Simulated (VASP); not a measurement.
Geometry relaxation, with input and output: Al2O3 (part 3 of 3)

Al2O3 (R-3c, 10 atoms in the cell); Kohn-Sham DFT of a periodic cell, LDA, VASP PAW LDA potentials, recommended, no spin polarisation (VASP 6.6.1); cutoff 600 eV, 4×4×4 k-mesh, fermi-dirac of 0.05 eV. The structure was built on a prototype by a generator; it need not be a known phase.

Geometry of the input (Å; fractional positions):
```
2.7482  0.0000  4.3310
-1.3741  2.3800  4.3310
-1.3741  -2.3800  4.3310
Al 0.3522  0.3522  0.3522
Al 0.1478  0.1478  0.1478
Al 0.6478  0.6478  0.6478
Al 0.8522  0.8522  0.8522
O  0.5563  -0.0563  0.2500
O  -0.0563  0.2500  0.5563
O  0.2500  0.5563  -0.0563
O  0.4437  1.0563  0.7500
O  1.0563  0.7500  0.4437
O  0.7500  0.4437  1.0563
```

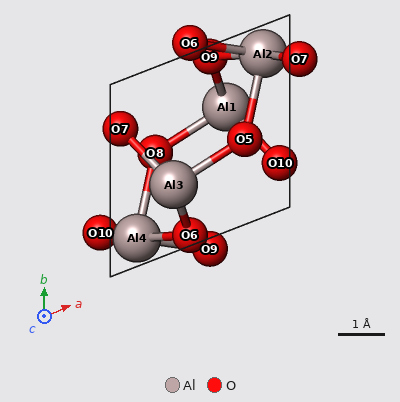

Fig. 1: The geometry at step 2 of the log (ball-and-stick view of the reduced cell, along the c axis; atoms are numbered from 1 in the order of the input).

## Parts of OUTCAR, continued
```
 -----------------------------------------------------------------------------------
    total drift:                               -0.000000      0.000000      0.000000

  FREE ENERGIE OF THE ION-ELECTRON SYSTEM (eV)
  ---------------------------------------------------
  free  energy   TOTEN  =       -83.1325759861 eV

  energy  without entropy=      -83.1325759860  energy(sigma->0) =      -83.13257599

--------------------------------------- Ionic step        5  -------------------------------------------

 number of electron      48.0000004 magnetization

 Free energy of the ion-electron system (eV)
  ---------------------------------------------------
  ext. energy  EPLUGINS =         0.00000000
  ---------------------------------------------------
  free energy    TOTEN  =       -83.13276617 eV

  energy without entropy =      -83.13276617  energy(sigma->0) =      -83.13276617

 E-fermi :   7.1445     XC(G=0): -12.2613     alpha+bet :-17.1607

 val. band max:        6.0480602384   @ k =   0.0000   0.0000   0.0000
 cond. band min:      12.4703040570   @ k =   0.0000   0.0000   0.0000
 fundamental gap:      6.4222438186
 Fermi energy:         7.1445218650

 k-point     1 :       0.0000    0.0000    0.0000
  band No.  band energies     occupation
      1     -13.1295      2.00000
      2     -10.6151      2.00000
      3     -10.3123      2.00000
      4     -10.3123      2.00000
      5      -9.9691      2.00000
      6      -9.9691      2.00000
      7      -1.0422      2.00000
      8      -0.0333      2.00000
      9       0.3226      2.00000
     10       0.3226      2.00000
     11       1.4576      2.00000
     12       1.5253      2.00000
     13       1.5253      2.00000
     14       2.5954      2.00000
     15       3.0434      2.00000
     16       4.5979      2.00000
     17       4.5979      2.00000
     18       4.7085      2.00000
     19       4.7085      2.00000
     20       5.5239      2.00000
     21       5.5239      2.00000
     22       6.0039      2.00000
     23       6.0039      2.00000
     24       6.0481      2.00000
     25      12.4703      0.00000
     26      15.1224      0.00000
     27      16.8284      0.00000
     28      17.5917      0.00000
     29      17.5917      0.00000
     30      17.6063      0.00000

 k-point     2 :       0.2500    0.0000    0.0000
  band No.  band energies     occupation
      1     -12.7941      2.00000
      2     -10.9082      2.00000
      3     -10.3937      2.00000
      4     -10.3645      2.00000
      5     -10.1189      2.00000
      6     -10.0051      2.00000
      7      -0.7691      2.00000
      8      -0.2206      2.00000
      9      -0.0533      2.00000
     10       0.7740      2.00000
     11       1.2766      2.00000
     12       1.7172      2.00000
     13       2.9990      2.00000
     14       3.3120      2.00000
     15       3.6179      2.00000
     16       3.9536      2.00000
     17       4.1580      2.00000
     18       4.5639      2.00000
     19       4.6457      2.00000
     20       4.6941      2.00000
     21       5.2448      2.00000
     22       5.5851      2.00000
     23       5.8887      2.00000
     24       5.9307      2.00000
     25      13.6944      0.00000
     26      16.1241      0.00000
     27      16.1338      0.00000
     28      16.7164      0.00000
     29      17.0693      0.00000
     30      17.3337      0.00000

 k-point     3 :       0.5000    0.0000    0.0000
  band No.  band energies     occupation
      1     -11.9081      2.00000
      2     -11.9081      2.00000
      3     -10.3300      2.00000
      4     -10.3300      2.00000
      5     -10.1907      2.00000
      6     -10.1907      2.00000
      7      -0.5824      2.00000
      8      -0.5824      2.00000
      9       0.7158      2.00000
     10       0.7158      2.00000
     11       2.3602      2.00000
     12       2.3602      2.00000
     13       2.5106      2.00000
     14       2.5106      2.00000
     15       3.7683      2.00000
     16       3.7683      2.00000
     17       4.4479      2.00000
     18       4.4479      2.00000
     19       4.6976      2.00000
     20       4.6976      2.00000
     21       5.1052      2.00000
     22       5.1052      2.00000
     23       5.7615      2.00000
     24       5.7615      2.00000
     25      15.5043      0.00000
     26      15.5043      0.00000
     27      15.7934      0.00000
     28      15.7934      0.00000
     29      17.6617      0.00000
     30      17.6617      0.00000

 k-point     4 :       0.2500    0.2500    0.0000
  band No.  band energies     occupation
      1     -12.7064      2.00000
      2     -10.7924      2.00000
      3     -10.5507      2.00000
      4     -10.3748      2.00000
      5     -10.3239      2.00000
      6      -9.9387      2.00000
      7      -0.4444      2.00000
      8      -0.3327      2.00000
      9       0.3461      2.00000
     10       1.0178      2.00000
     11       1.1124      2.00000
     12       1.6592      2.00000
     13       2.7619      2.00000
     14       3.4264      2.00000
     15       3.6548      2.00000
     16       3.8307      2.00000
     17       4.0985      2.00000
     18       4.2589      2.00000
     19       4.5804      2.00000
     20       5.0224      2.00000
     21       5.0549      2.00000
     22       5.4239      2.00000
     23       5.7739      2.00000
     24       5.8792      2.00000
     25      13.9467      0.00000
     26      16.1346      0.00000
     27      16.2081      0.00000
     28      16.7039      0.00000
     29      17.2516      0.00000
     30      17.5240      0.00000

 k-point     5 :       0.5000    0.2500    0.0000
  band No.  band energies     occupation
      1     -12.0476      2.00000
      2     -11.3761      2.00000
      3     -10.7248      2.00000
      4     -10.5286      2.00000
      5     -10.3647      2.00000
      6      -9.9394      2.00000
      7      -0.2038      2.00000
      8       0.0942      2.00000
      9       0.3490      2.00000
     10       1.0515      2.00000
     11       1.7674      2.00000
     12       1.8725      2.00000
     13       2.5866      2.00000
     14       2.7694      2.00000
     15       3.5319      2.00000
     16       3.7900      2.00000
     17       4.2698      2.00000
     18       4.5701      2.00000
     19       4.6778      2.00000
     20       4.7718      2.00000
     21       5.0701      2.00000
     22       5.2355      2.00000
     23       5.6215      2.00000
     24       5.6865      2.00000
     25      15.1991      0.00000
     26      15.8607      0.00000
     27      15.9921      0.00000
     28      16.3918      0.00000
     29      16.4958      0.00000
     30      17.0400      0.00000

 [... the levels of 7 k-points are left out ...]

 k-point    13 :       0.5000    0.5000    0.5000
  band No.  band energies     occupation
      1     -12.0679      2.00000
      2     -12.0679      2.00000
      3     -10.1644      2.00000
      4     -10.1644      2.00000
      5     -10.1644      2.00000
      6     -10.1644      2.00000
      7       0.2798      2.00000
      8       0.2798      2.00000
      9       1.4539      2.00000
     10       1.4539      2.00000
     11       1.4539      2.00000
     12       1.4539      2.00000
     13       1.8984      2.00000
     14       1.8984      2.00000
     15       3.7284      2.00000
     16       3.7284      2.00000
     17       3.9649      2.00000
     18       3.9649      2.00000
     19       3.9649      2.00000
     20       3.9649      2.00000
     21       5.6526      2.00000
     22       5.6526      2.00000
     23       5.6526      2.00000
     24       5.6526      2.00000
     25      14.7961      0.00000
     26      14.7961      0.00000
     27      17.0519      0.00000
     28      17.0519      0.00000
     29      18.5814      0.00000
     30      18.5815      0.00000

------------------------ aborting loop because EDIFF is reached ----------------------------------------

  FORCE on cell =-STRESS in cart. coord.  units (eV):
  Direction    XX          YY          ZZ          XY          YZ          ZX
  --------------------------------------------------------------------------------------
  -------------------------------------------------------------------------------------
  Total        0.0206440      0.0206440      0.0686363      0.0000000     -0.0000000     -0.0000000
  in kB        0.3968236      0.3968236      1.3193427      0.0000000     -0.0000000     -0.0000000
  external PRESSURE =       0.7043300 kB  Pullay stress =       0.0000000 kB

 VOLUME and BASIS-vectors are now :
 -----------------------------------------------------------------------------
  energy-cutoff  :      600.00
  volume of cell :       83.35
      direct lattice vectors                 reciprocal lattice vectors
     2.732258672  0.000000000  4.297457168     0.243998372  0.000000000  0.077565249
    -1.366129336  2.366205421  4.297457168    -0.121999186  0.211308788  0.077565249
    -1.366129336 -2.366205421  4.297457168    -0.121999186 -0.211308788  0.077565249

 POSITION                                       TOTAL-FORCE (eV/Angst)
 -----------------------------------------------------------------------------------
      0.00000      0.00000      4.53777         0.000000      0.000000      0.008108
      0.00000      0.00000      1.90841         0.000000      0.000000     -0.008108
      0.00000      0.00000      8.35460         0.000000      0.000000     -0.008108
      0.00000      0.00000     10.98396         0.000000      0.000000      0.008108
     -0.11319      1.64282      7.52055         0.003984     -0.002300     -0.000000
      1.47932     -0.72338      7.52055        -0.003984     -0.002300     -0.000000
     -1.36613     -0.91944      7.52055         0.000000      0.004600     -0.000000
      0.11319     -1.64282      5.37182        -0.003984      0.002300     -0.000000
     -1.47932      0.72338      5.37182         0.003984      0.002300     -0.000000
      1.36613      0.91944      5.37182         0.000000     -0.004600     -0.000000
 -----------------------------------------------------------------------------------
    total drift:                               -0.000000      0.000000      0.000000

  FREE ENERGIE OF THE ION-ELECTRON SYSTEM (eV)
  ---------------------------------------------------
  free  energy   TOTEN  =       -83.1327661713 eV

  energy  without entropy=      -83.1327661713  energy(sigma->0) =      -83.13276617

 reached required accuracy - stopping structural energy minimisation
```

## CONTCAR
```
Al2O3
   1.00000000000000
     2.7322586721721192    0.0000000000000000    4.2974571681209692
    -1.3661293360860596    2.3662054209538899    4.2974571681209692
    -1.3661293360860596   -2.3662054209538899    4.2974571681209692
  Al              O
     4     6
Direct
     0.3519735605696383    0.3519735605696383    0.3519735605696383
     0.1480264394303617    0.1480264394303617    0.1480264394303617
     0.6480264394303615    0.6480264394303615    0.6480264394303615
     0.8519735605696385    0.8519735605696385    0.8519735605696385
     0.5557151926892806    0.9442848073107171    0.2500000000000024
     0.9442848073107194    0.2499999999999976    0.5557151926892829
     0.2500000000000000    0.5557151926892855    0.9442848073107145
     0.4442848073107194    0.0557151926892830    0.7499999999999974
     0.0557151926892806    0.7500000000000026    0.4442848073107170
     0.7500000000000000    0.4442848073107146    0.0557151926892855

  0.00000000E+00  0.00000000E+00  0.00000000E+00
  0.00000000E+00  0.00000000E+00  0.00000000E+00
  0.00000000E+00  0.00000000E+00  0.00000000E+00
  0.00000000E+00  0.00000000E+00  0.00000000E+00
  0.00000000E+00  0.00000000E+00  0.00000000E+00
  0.00000000E+00  0.00000000E+00  0.00000000E+00
  0.00000000E+00  0.00000000E+00  0.00000000E+00
  0.00000000E+00  0.00000000E+00  0.00000000E+00
  0.00000000E+00  0.00000000E+00  0.00000000E+00
  0.00000000E+00  0.00000000E+00  0.00000000E+00
```

## Trajectory as extended XYZ (Å, eV, eV/Å), 5 frames, from step=0 to step=4
```
10
Lattice="2.7482 0.0000 4.3310 -1.3741 2.3800 4.3310 -1.3741 -2.3800 4.3310" Properties=species:S:1:pos:R:3:forces:R:3 step=0 energy=-83.10723
Al    0.0000    0.0000    4.5761    0.0000   0.0000  -0.0607
Al    0.0000    0.0000    1.9204    0.0000   0.0000   0.0607
Al    0.0000    0.0000    8.4169    0.0000   0.0000   0.0607
Al    0.0000    0.0000   11.0726    0.0000   0.0000  -0.0607
O    -0.1114    1.6510    7.5793   -0.0745   0.0430   0.0000
O     1.4855   -0.7290    7.5793    0.0745   0.0430   0.0000
O    -1.3741   -0.9220    7.5793    0.0000  -0.0860   0.0000
O     0.1114   -1.6510    5.4138    0.0745  -0.0430   0.0000
O    -1.4855    0.7290    5.4138   -0.0745  -0.0430   0.0000
O     1.3741    0.9220    5.4138    0.0000   0.0860   0.0000
10
Lattice="2.7156 0.0000 4.2741 -1.3578 2.3517 4.2741 -1.3578 -2.3517 4.2741" Properties=species:S:1:pos:R:3:forces:R:3 step=1 energy=-83.11010
Al    0.0000    0.0000    4.5131    0.0000   0.0000   0.0031
Al    0.0000    0.0000    1.8980    0.0000   0.0000  -0.0031
Al    0.0000    0.0000    8.3091    0.0000   0.0000  -0.0031
Al    0.0000    0.0000   10.9242    0.0000   0.0000   0.0031
O    -0.1137    1.6335    7.4796    0.0539  -0.0311   0.0000
O     1.4714   -0.7183    7.4796   -0.0539  -0.0311   0.0000
O    -1.3578   -0.9152    7.4796    0.0000   0.0622   0.0000
O     0.1137   -1.6335    5.3426   -0.0539   0.0311   0.0000
O    -1.4714    0.7183    5.3426    0.0539   0.0311   0.0000
O     1.3578    0.9152    5.3426    0.0000  -0.0622   0.0000
10
Lattice="2.7313 0.0000 4.3015 -1.3656 2.3654 4.3015 -1.3656 -2.3654 4.3015" Properties=species:S:1:pos:R:3:forces:R:3 step=2 energy=-83.13258
Al    0.0000    0.0000    4.5435    0.0000   0.0000  -0.0315
Al    0.0000    0.0000    1.9088    0.0000   0.0000   0.0315
Al    0.0000    0.0000    8.3611    0.0000   0.0000   0.0315
Al    0.0000    0.0000   10.9958    0.0000   0.0000  -0.0315
O    -0.1126    1.6419    7.5277   -0.0118   0.0068   0.0000
O     1.4782   -0.7235    7.5277    0.0118   0.0068   0.0000
O    -1.3656   -0.9185    7.5277    0.0000  -0.0136   0.0000
O     0.1126   -1.6419    5.3769    0.0118  -0.0068   0.0000
O    -1.4782    0.7235    5.3769   -0.0118  -0.0068   0.0000
O     1.3656    0.9185    5.3769    0.0000   0.0136   0.0000
10
Lattice="2.7310 0.0000 4.3009 -1.3655 2.3651 4.3009 -1.3655 -2.3651 4.3009" Properties=species:S:1:pos:R:3:forces:R:3 step=3 energy=-83.13258
Al    0.0000    0.0000    4.5428    0.0000   0.0000  -0.0308
Al    0.0000    0.0000    1.9086    0.0000   0.0000   0.0308
Al    0.0000    0.0000    8.3599    0.0000   0.0000   0.0308
Al    0.0000    0.0000   10.9942    0.0000   0.0000  -0.0308
O    -0.1126    1.6417    7.5266   -0.0105   0.0061   0.0000
O     1.4781   -0.7233    7.5266    0.0105   0.0061   0.0000
O    -1.3655   -0.9184    7.5266    0.0000  -0.0122   0.0000
O     0.1126   -1.6417    5.3762    0.0105  -0.0061   0.0000
O    -1.4781    0.7233    5.3762   -0.0105  -0.0061   0.0000
O     1.3655    0.9184    5.3762    0.0000   0.0122   0.0000
10
Lattice="2.7323 0.0000 4.2975 -1.3661 2.3662 4.2975 -1.3661 -2.3662 4.2975" Properties=species:S:1:pos:R:3:forces:R:3 step=4 energy=-83.13277
Al    0.0000    0.0000    4.5378    0.0000   0.0000   0.0081
Al    0.0000    0.0000    1.9084    0.0000   0.0000  -0.0081
Al    0.0000    0.0000    8.3546    0.0000   0.0000  -0.0081
Al    0.0000    0.0000   10.9840    0.0000   0.0000   0.0081
O    -0.1132    1.6428    7.5206    0.0040  -0.0023   0.0000
O     1.4793   -0.7234    7.5206   -0.0040  -0.0023   0.0000
O    -1.3661   -0.9194    7.5206    0.0000   0.0046   0.0000
O     0.1132   -1.6428    5.3718   -0.0040   0.0023   0.0000
O    -1.4793    0.7234    5.3718    0.0040   0.0023   0.0000
O     1.3661    0.9194    5.3718    0.0000  -0.0046   0.0000
```

## Key numbers

| quantity | value |
| --- | --- |
| outcome | converged |
| space group (tolerance 0.01 Å) | R-3c (167) |
| electrons treated | 48 |
| free energy | −83.1328 eV |
| Fermi energy | 7.145 eV |
| gap on the k-point mesh | 6.42 eV |
| pressure | 0.07 GPa |
| final volume | 83.35 Å³ |
| largest force (length of the vector) at the end | 0.008 eV/Å |
| final cell | a = 5.092 Å, b = 5.092 Å, c = 5.092 Å, α = 55.37°, β = 55.37°, γ = 55.37° |
| hardware | 1 thread of Intel Xeon @ 2.90GHz (Ice Lake), 64 GiB of memory available, shared host |
| wall time | 3.1 min |
| peak memory | 0.21 GiB |
